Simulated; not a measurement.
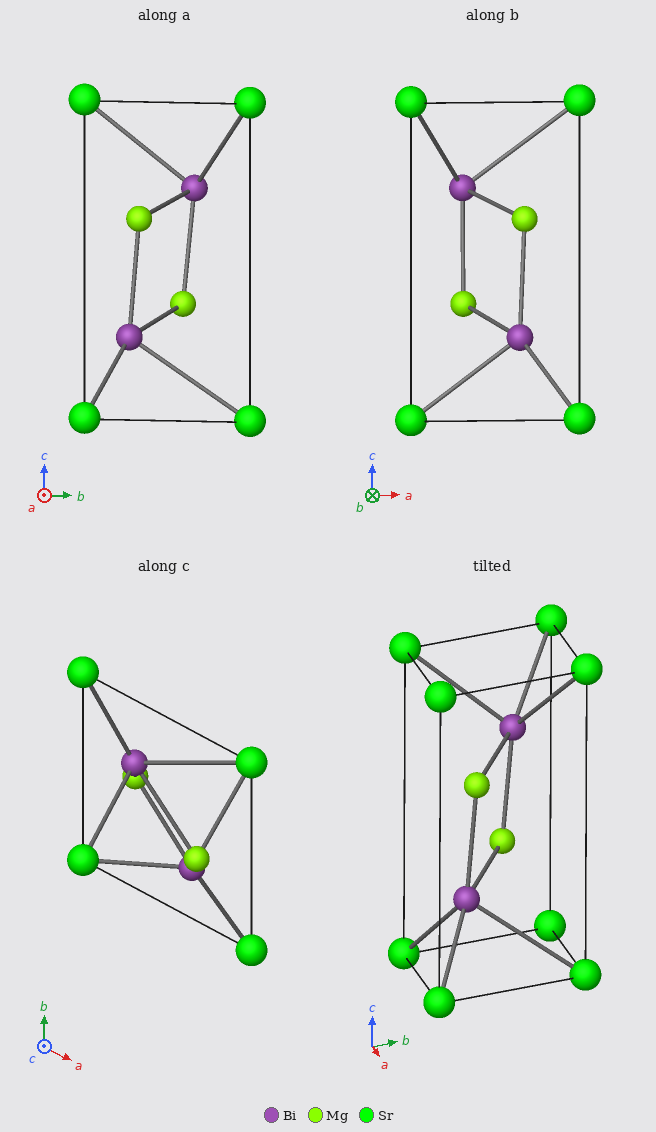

Ball-and-stick representation of a periodic structure, projected along the a axis, along the b axis, along the c axis and slightly off an axis. Lines trace the edges of the unit cell.

Lattice parameters: a = 4.8260 Å, b = 4.7401 Å, c = 8.0366 Å, α = 91.586°, β = 88.727°, γ = 118.193°.

> Write down what is shown as a CIF in P1 with every atom of the cell, with free fractional coordinates to two decimals.

```cif
data_structure
_symmetry_space_group_name_H-M 'P 1'
_symmetry_Int_Tables_number 1
_cell_length_a 4.8260
_cell_length_b 4.7401
_cell_length_c 8.0366
_cell_angle_alpha 91.586
_cell_angle_beta 88.727
_cell_angle_gamma 118.193
_cell_volume 161.96
loop_
_atom_site_label
_atom_site_type_symbol
_atom_site_fract_x
_atom_site_fract_y
_atom_site_fract_z
_atom_site_occupancy
Bi1 Bi 0.65 0.27 0.26 1
Bi2 Bi 0.31 0.66 0.73 1
Mg1 Mg 0.67 0.33 0.63 1
Mg2 Mg 0.31 0.60 0.37 1
Sr1 Sr 0.00 0.00 0.00 1
```

The picture shows a generated cell, made by substituting some atoms of a known structure, with the atoms shaken; the geometry isn't optimised. The program was used for an electronic-structure calculation on it.

Time and hardware: the run behind this (5 atoms in its input) took 17 s of wall time on one thread (processor not recorded). The program was a development build.
